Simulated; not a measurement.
# SiO2: band-structure calculation

The run: band-structure calculation of SiO2 (12 atoms in the cell). Method and program: DFT PBE, scalar-relativistic, plane waves, PAW, no spin polarisation.

The structure was made by a generator, so it may or may not be a known phase. Figures and captions count atoms from 1; the log counts them from 0 in places.

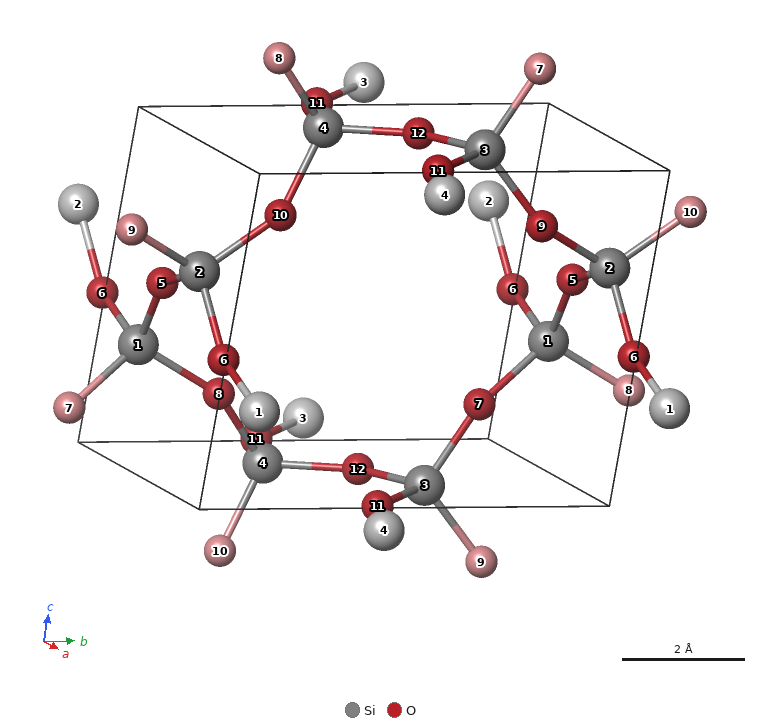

The structure (ball-and-stick view of the reduced cell, seen slightly off an axis; neighbours outside the cell are drawn fainter; atoms are numbered from 1 in the order of the input). Near neighbours in the crystal (not all of them lie inside the picture): Si has 4 O at 1.62 to 1.63 Å; O has 2 Si at 1.62 to 1.63 Å.

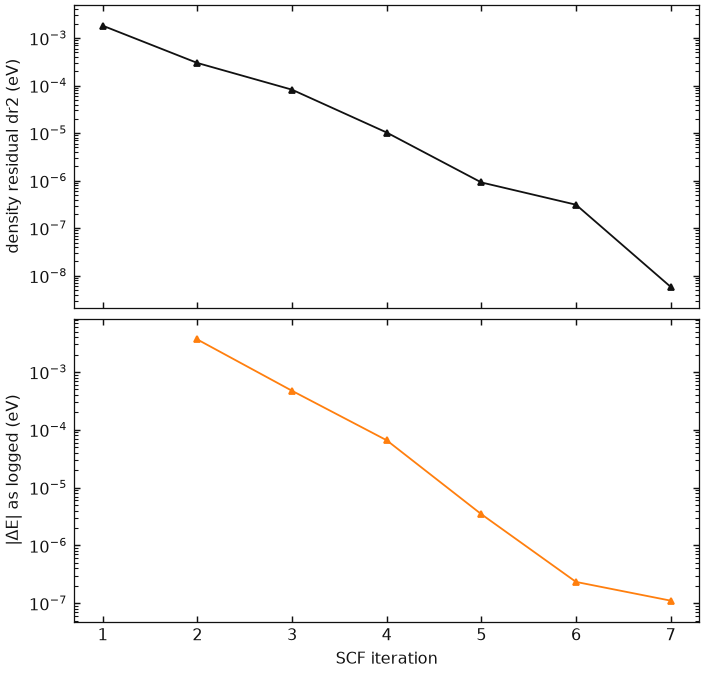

Convergence of the self-consistent field: density residual dr2 and size of the energy change against the SCF iteration. The residual falls at every step.

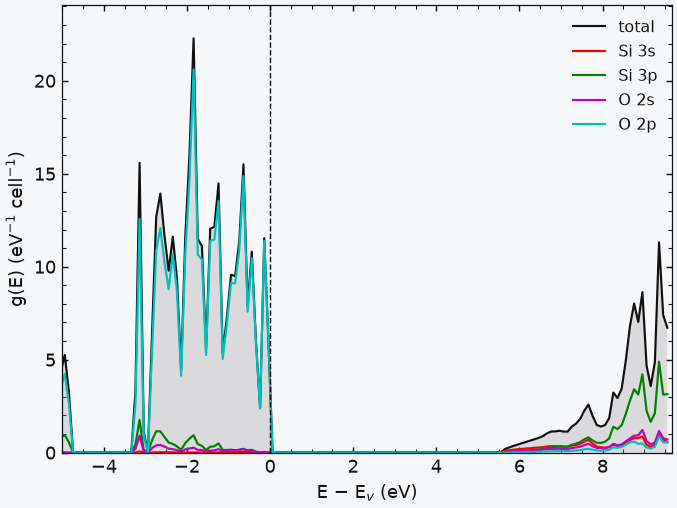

Density of states (projected on Löwdin-orthogonalised atomic shells), with energies from the valence-band top. There is a gap of 5.52 eV on the k-point mesh.

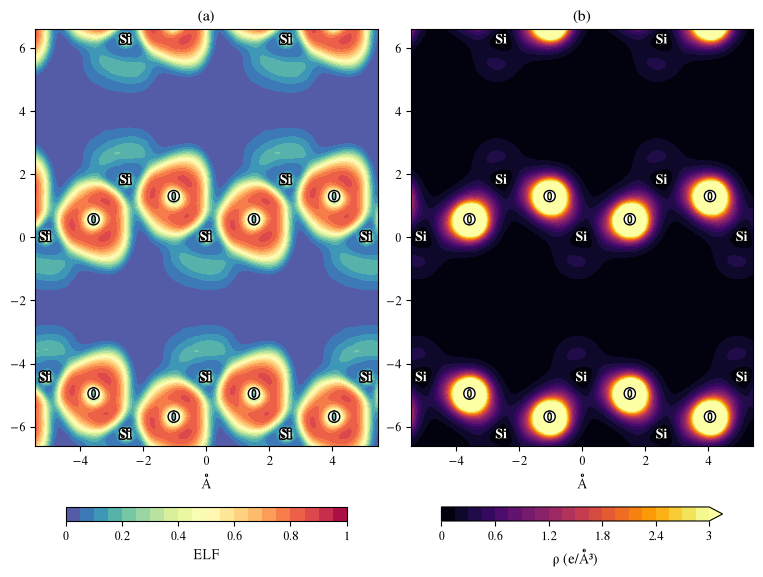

(a) electron localisation function; (b) valence pseudo-density on the (11̄0) plane of the conventional cell. The section cuts through Si and O sites. Si–O (1.62 Å): ρ at the midpoint is about 1.2 e/Å³; the ELF peaks at about 0.85 between the atoms, which marks a polar covalent bond. The density dies away to nearly zero in the voids. In a PAW calculation such maps are meaningful between the atoms, not at the nuclei.

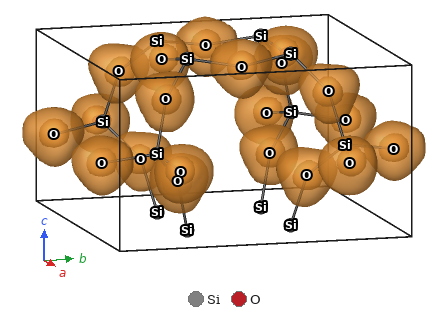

Isosurface of the electron localisation function at 0.75 (orange), seen slightly off an axis. Only the valence region is drawn (cores and ρ < 0.01 e/Å³ removed). Sticks mark near contacts. The outline is the cell set on symmetry axes. Profiles from the grid: Si–O (1.62 Å): the ELF peaks at about 0.85 between the atoms (a shared but strongly polarised pair).

These pictures come from the run below.

### Input
```yaml
crystal:
  lattice:
    - [-4.4154678984, 4.4349208652, 2.5422846218]
    - [4.4154678984, -4.4349208652, 2.5422846218]
    - [4.4154678984, 4.4349208652, -2.5422846218]
  atoms:
    - { symbol: Si, position: [0.6769084978, 0.6779850337, 0.3555122833] }
    - { symbol: Si, position: [0.3224727503, 0.3213962145, 0.6444877167] }
    - { symbol: Si, position: [0.3224727503, 0.6779850337, 0.0010765358] }
    - { symbol: Si, position: [0.6769084978, 0.3213962145, 0.9989234642] }
    - { symbol: O, position: [0.5802596312, 0.5812224234, 0.5586652362] }
    - { symbol: O, position: [0.0225571871, 0.021594395, 0.4413347638] }
    - { symbol: O, position: [0.4504354877, 0.6658390776, 0.2154035898] }
    - { symbol: O, position: [0.6580014984, 0.447069264, 0.2109322344] }
    - { symbol: O, position: [0.2361370297, 0.447069264, 0.7890677656] }
    - { symbol: O, position: [0.4504354877, 0.2350318979, 0.7845964102] }
    - { symbol: O, position: [0.0225571871, 0.5812224234, 0.0009627921] }
    - { symbol: O, position: [0.5802596312, 0.021594395, 0.9990372079] }
basis:
  ecutwfc: 420
kpoints:
  mp_grid: { grid: [6, 6, 6] }
  band_path:
    path:
      - [[0.0, 0.0, 0.0], [0.5, -0.5, 0.5], [0.49781165, -0.49781165, 0.50218835]]
      - [[-0.49781165, 0.49781165, 0.49781165], [0.0, 0.0, 0.0], [0.33215171, 0.33215171, -0.33215171]]
      - [[0.66784829, -0.33215171, 0.33215171], [0.5, -0.5, 0.5]]
      - [[0.0, 0.0, 0.0], [0.0, 0.5, 0.0], [0.25, 0.25, 0.25], [0.5, 0.0, 0.0], [0.0, 0.0, 0.0], [0.0, 0.0, 0.5], [0.25, 0.25, 0.25]]
    npoints: 10
hamiltonian:
  xc: pbe
scf:
  occupations: { method: gaussian, width: 0.02 }
  n_extra_bands: 30
output:
  forces: true
  stress: true
  eigenvalues: true
  populations: true
  dos: { projected: true, de: 0.02, nscf_kmesh: { grid: [9, 9, 9] } }
  bader: false
  write_density: true
  write_potential: true
  elf: true
  volumetric_format: npy
```

Run as:
```bash
dft run input.yaml --threads 1 --pin off --max-ram 2560MiB --backend cpu --events-out ev --progress --plain --runs-dir out
```

### The program's output
```
scf.n_extra_bands = 30 over 32 filled bands (N_el = 64.0): the run solves 62 bands
Engine: dft, x86_64-unknown-linux-gnu
Pseudopotentials: kind: paw
Pseudopotential: Si, paw, valence charge 4, recommended cutoff 420 eV (normal), Si.paw
Pseudopotential: O, paw, valence charge 6, recommended cutoff 420 eV (normal), O.paw
Functional definition: PBE
  parameter kappa = 0.804
  parameter beta = 0.06672455060314922
  exchange = pbe_x(kappa = kappa, mu = beta*pi^2/3)
  correlation = pbe_c(beta = beta)
Crystal: 12 atoms, lattice volume = 199.135 Å³
Basis set: ecut = 420 eV, 3885 PW (Γ), exchange–correlation on 96×96×96 points (8 copies of the dense FFT grid, shifted against one another)
Bands: 62, of which v1, the nominal top of the filled ones, is band 32 counted from 1 (31 counted from 0)
Symmetry: 4 space group operations
Space group: Imm2 (ITA 44), of the structure as read, at distance tolerance 5.8e-5 Å
k-points: 46 of 216 (time reversal used)
Non-local potential: Si, projectors of the file, l = 0: 2, l = 1: 2, l = 2: 2
Non-local potential: O, projectors of the file, l = 0: 2, l = 1: 2, l = 2: 1
PAW form: soft (Blöchl's): semilocal exchange-correlation on the pseudo side does not see the compensation charge
PAW one-centre angular grid: Si, 110 points (default); XC on 64 Gauss nodes
PAW one-centre angular grid: O, 110 points (default); XC on 64 Gauss nodes
Initial density: superposition of atomic densities (neutral atoms: chi_scale 0, normalization atom), corrected by the library's trained network
Initial wavefunctions: pseudopotential atomic-orbital guess
Functional: x = pbe(κ = 0.804, μ = 0.2195149727645171), c = pbe(β = 0.06672455060314922)
SCF iter   1: F=—  HF=-7096.369816 eV  |F-HF|=—  |Δ(HF+E_count)|=         —  Δρ=1.19e-3  dr2=1.82e-3  ethr=1.77e-3  ⟨swp⟩=6.0  Hψ=14155  notcnv=0  defer=599
preconditioner: auto → Resta (q_TF=auto, 2.258 Å⁻¹)  ε∞=2.2  [insulator: Δε(μ)=5.495 eV  Ē_g=19.078 eV  σ=0.020 eV  W_gap=1.00  n_scr=44 (ndim 8)  ℏωp=21.1 eV  f_vac=0.304  D(μ)=0.00/eV (n_scr^D=0)  ε∞_Penn≈2.2]
SCF iter   2: F=—  HF=-7096.373459 eV  |F-HF|=—  |Δ(HF+E_count)|=   3.64e-3  Δρ=5.70e-4  dr2=2.99e-4  ethr=2.84e-6  ⟨swp⟩=3.3  Hψ=5953  notcnv=0  defer=1055
SCF iter   3: F=—  HF=-7096.373931 eV  |F-HF|=—  |Δ(HF+E_count)|=   4.72e-4  Δρ=2.58e-4  dr2=8.20e-5  ethr=4.67e-7  ⟨swp⟩=2.0  Hψ=2987  notcnv=0  defer=1055
SCF iter   4: F=—  HF=-7096.373996 eV  |F-HF|=—  |Δ(HF+E_count)|=   6.58e-5  Δρ=8.12e-5  dr2=1.03e-5  ethr=1.28e-7  ⟨swp⟩=2.0  Hψ=3472  notcnv=0  defer=1055
SCF iter   5: F=—  HF=-7096.373993 eV  |F-HF|=—  |Δ(HF+E_count)|=   3.47e-6  Δρ=2.39e-5  dr2=9.18e-7  ethr=1.60e-8  ⟨swp⟩=2.0  Hψ=3041  notcnv=0  defer=1055
SCF iter   6: F=—  HF=-7096.373993 eV  |F-HF|=—  |Δ(HF+E_count)|=   2.34e-7  Δρ=1.53e-5  dr2=3.12e-7  ethr=1.44e-9  ⟨swp⟩=2.0  Hψ=3251  notcnv=0  defer=1055
SCF iter   7: F=-7096.373993 eV  HF=-7096.373993 eV  |F-HF|=2.76e-10  |Δ(HF+E_count)|=   1.11e-7  Δρ=2.33e-6  dr2=5.84e-9  ethr=1.56e-10  ⟨swp⟩=17.8  Hψ=25767  notcnv=0
SCF 1 converged in 7 iterations: F = -7096.373993 eV  dr2 = 5.84e-9
  greatest PAW one-centre occupation: 0.860 electrons in one spin orbital (limit 2), on the O atom at site 4 (counted from 0), in its partial waves of l = 0
NSCF: frozen V_eff on 114 k-points
NSCF: frozen V_eff on 125 k-points
WARN: The input density's exchange-correlation potential varies sharply where the density is thin. Do not read a vacuum level from v_tot or v_xc, or from such a field of the output density. On a cell that repeats whose density bears no net charge and no dipole along the vacuum's axis use v_es (v_loc + v_h of the components); under efield.dipole_correction with no amplitude use v_es + v_field, which holds any external_charges[].barrier, or the levels of the report's work_function block, which leave it out; under a non-zero efield.amplitude the vacuum is tilted and has no level; on a cell that repeats and bears such a dipole with no correction it is tilted too, and efield.dipole_correction with no amplitude gives each side of its ramp a level where efield: is served; in a cell that repeats whose density bears a net charge (total_charge, or a fill off its count) it is curved and has none; of a slab under crystal.periodic whose density bears no net charge use v_es, which has a level on each side, short of where the two are joined; of another it falls or rises all the way out and has none; of a slab beside external_charges read slab_vacuum_level instead, which it has where they leave it neutral. The grid or the basis barely resolves most such structure, and the values can differ between equally converged runs; as a rule a tighter scf.convergence.dr2_threshold does not remove it. Where the density itself ripples (under the LDA too) a higher basis.ecutwfc lessens it. The files hold the spikes' plane waves up to the density's cutoff. Files: v_tot and the like, and their columns of v_z.tsv (output.write_potential); v_xc and the like, and their columns of v_comp_z.tsv (output.write_potential_components); where files of the output density stand in their place, no point of their own thin density is over the threshold below, and this is of outcome.potential() and, of a run that writes arrays (npy), the arrays of these names. Measured: with its Gaussian average of σ = 0.25 Å subtracted twice, the exchange-correlation potential is over 0.1 eV at 6 of the grid points where the equally averaged density (valence and model cores) is under 1e-3 e/Å³, and 0.557 eV at the most among them, at an averaged density of 9.6e-4 e/Å³. See output.write_potential in the manual, Limitations
SCF converged after 7 iterations
Free energy (F): -7096.373993 eV
Harris-Foulkes:  -7096.373993 eV  (|F-HF|=2.76e-10)
Internal energy: -7096.373993 eV  (E = F + TS)
E sigma→0 (E₀):  -7096.373993 eV
Fermi energy:    2.939391 eV
--- Per-component energies (eV) ---
  E_band       = -426.704284
  E_kinetic    = 1605.500550
  E_local      = -5173.179272  (includes V_loc(G=0)·N_el)
  E_nonlocal   = 479.318219
  E_hartree    = 1956.860900
  E_xc         = -815.341726
  E_vxc        = -946.125592  (∫ρ·V_xc dr)
  E_paw        = -3324.591169  (= ΣΔE_a)
  E_vpaw       = -305.960931  (= ΣTr[D̂ρ^β])
  E_aug_tail   = 0.020830  (compensation charges beyond the density's cutoff)
  E_ewald      = -1824.962326
  E_smearing   = -0.000000  (= −TS)
  E_closure    = 0.000000  (closes the sum)
  Σ components = -7096.373993   (vs F -7096.373993, Δ=0.00e0)
--- Forces (eV/Å), atoms counted from 1 ---
  atom   1  Si    -0.00026736     0.00031622     0.00087854
  atom   2  Si     0.00026736    -0.00031622     0.00087854
  atom   3  Si    -0.00026736    -0.00031622     0.00087854
  atom   4  Si     0.00026736     0.00031622     0.00087854
  atom   5  O     -0.00020726     0.00022890    -0.00025467
  atom   6  O      0.00020726    -0.00022890    -0.00025467
  atom   7  O     -0.00018174     0.00000000    -0.00104795
  atom   8  O      0.00000000     0.00097201    -0.00020268
  atom   9  O      0.00000000    -0.00097201    -0.00020268
  atom  10  O      0.00018174     0.00000000    -0.00104795
  atom  11  O     -0.00020726    -0.00022890    -0.00025467
  atom  12  O      0.00020726     0.00022890    -0.00025467
  max |Σ_I F_I| component: 5.81e-6 eV/Å
--- Stress (GPa, compression-positive) ---
       -0.001736       0.000000       0.000000
        0.000000      -0.013155       0.000000
        0.000000       0.000000      -0.008121
  P = ⅓ Tr σ = -0.0077 GPa (-0.077 kbar)
--- Band table (eV; the first three rows and the last of 46) ---
  k-point 0: bands = ["-19.0806", "-18.2290", "-17.6818", "-17.6809", "-17.1100", "-17.0785", "-17.0778", "-17.0652", "-8.2744", "-8.2713", "-7.0112", "-5.4830", "-5.3771", "-5.3569", "-4.9176", "-4.8635", "-2.9180", "-2.4649", "-2.4519", "-2.2150", "-1.7004", "-1.6963", "-1.6191", "-1.6186", "-1.6017", "-0.9507", "-0.9340", "-0.9062", "-0.5225", "-0.4975", "-0.4576", "0.1310", "5.6990", "8.9604", "8.9978", "9.6684", "9.7408", "9.9425", "9.9448", "10.4089", "10.4140", "10.5446", "10.9049", "11.0550", "11.4981", "12.1948", "12.4512", "12.4739", "12.8363", "12.9655", "13.0274", "13.5379", "13.5926", "13.6175", "13.7772", "15.8564", "15.8599", "16.2238", "16.3186", "16.9376", "16.9979", "17.0645"]
  k-point 1: bands = ["-19.0456", "-18.3325", "-17.6789", "-17.6140", "-17.1033", "-17.0785", "-17.0778", "-17.0684", "-8.3859", "-8.2629", "-6.8385", "-5.4445", "-5.4158", "-5.3473", "-4.9619", "-4.9076", "-2.9164", "-2.4262", "-2.4131", "-2.1921", "-1.7709", "-1.7603", "-1.6961", "-1.6500", "-1.5485", "-1.0751", "-0.9424", "-0.8180", "-0.5108", "-0.4501", "-0.3356", "0.0756", "5.8823", "8.6499", "9.0091", "9.4862", "9.5776", "10.0357", "10.0696", "10.2390", "10.4913", "10.7585", "10.9266", "11.1727", "11.4378", "11.8567", "12.4409", "12.6447", "12.7514", "13.0843", "13.1253", "13.4717", "13.6382", "13.8795", "13.9484", "15.7865", "15.8757", "15.9523", "16.0866", "16.7396", "16.8264", "16.9400"]
  k-point 2: bands = ["-18.9473", "-18.5310", "-17.6740", "-17.5186", "-17.0876", "-17.0784", "-17.0779", "-17.0748", "-8.5636", "-8.2427", "-6.5085", "-5.5410", "-5.3373", "-5.2919", "-5.0700", "-5.0253", "-2.9015", "-2.3359", "-2.3124", "-2.1309", "-1.9585", "-1.9183", "-1.7380", "-1.7351", "-1.4991", "-1.2085", "-0.9909", "-0.6041", "-0.4988", "-0.4005", "-0.1335", "-0.0733", "6.3813", "7.9391", "8.9561", "9.1933", "9.6040", "10.1506", "10.2469", "10.2765", "10.4094", "10.9070", "10.9353", "11.1118", "11.4183", "11.4746", "12.4527", "12.8146", "12.8491", "12.9674", "13.3466", "13.5842", "13.8876", "14.1294", "14.4631", "15.0943", "15.6014", "15.6478", "16.0454", "16.4481", "16.6121", "16.9733"]
  k-point 45: bands = ["-18.6670", "-18.6655", "-18.2327", "-17.0945", "-17.0917", "-17.0699", "-17.0693", "-17.0624", "-9.2964", "-7.2329", "-6.1254", "-6.0993", "-5.4294", "-5.1697", "-5.1682", "-5.0257", "-2.9915", "-2.6394", "-2.5449", "-1.9220", "-1.9187", "-1.8869", "-1.8727", "-1.4566", "-1.4518", "-1.1555", "-1.1541", "-0.6420", "-0.6357", "-0.1843", "-0.1542", "0.1431", "7.8152", "7.8164", "8.1392", "8.5183", "9.2253", "9.2370", "9.7991", "9.9777", "10.9664", "11.0614", "11.0693", "11.4229", "11.5785", "11.5846", "12.1500", "13.0059", "13.0561", "13.1663", "13.1992", "14.1910", "14.6259", "14.6404", "14.9171", "15.1005", "15.1631", "15.9922", "16.0308", "16.0385", "16.3953", "16.9626"]
--- Löwdin populations: 12 sites ---
  site symbol       q [e]
     0     Si      2.1893
     1     Si      2.1893
     2     Si      2.1893
     3     Si      2.1893
     4      O      6.7951
     5      O      6.7951
     6      O      6.7960
     7      O      6.7966
     8      O      6.7966
     9      O      6.7960
    10      O      6.7951
    11      O      6.7951
  spilling = 0.013708 (of n_electrons = 64.000000)
```

### File populations.tsv
```
# site	symbol	l	j	q
# orbitals = lowdin
# n_electrons = 64.000000
# spilling = 0.013708
0	Si	0_3S	-	0.689660
0	Si	1_3P	-	1.499673
1	Si	0_3S	-	0.689660
1	Si	1_3P	-	1.499673
2	Si	0_3S	-	0.689660
2	Si	1_3P	-	1.499673
3	Si	0_3S	-	0.689660
3	Si	1_3P	-	1.499673
4	O	0_2S	-	1.600863
4	O	1_2P	-	5.194207
5	O	0_2S	-	1.600863
5	O	1_2P	-	5.194207
6	O	0_2S	-	1.602906
6	O	1_2P	-	5.193074
7	O	0_2S	-	1.602128
7	O	1_2P	-	5.194428
8	O	0_2S	-	1.602128
8	O	1_2P	-	5.194428
9	O	0_2S	-	1.602906
9	O	1_2P	-	5.193074
10	O	0_2S	-	1.600863
10	O	1_2P	-	5.194207
11	O	0_2S	-	1.600863
11	O	1_2P	-	5.194207
```

### Results in brief

| quantity | value |
| --- | --- |
| outcome | converged |
| space group (tolerance 0.01 Å) | Imm2 (44) |
| electrons treated | 64 |
| free energy | −7096.3740 eV |
| Fermi energy | 2.939 eV |
| gap on the k-point mesh | 5.52 eV |
| gap on the band path | 5.51 eV |
| pressure | −0.01 GPa |
| largest force (length of the vector) | 0.001 eV/Å |
| hardware | 1 thread of Intel Xeon @ 2.50GHz (Skylake/Cascade Lake), 128 GiB of memory available, shared host |
| wall time | 5.3 min |
| peak memory | 1.2 GiB |

### Notes

Warnings of the run: the exchange-correlation potential is rough where the density is thin.
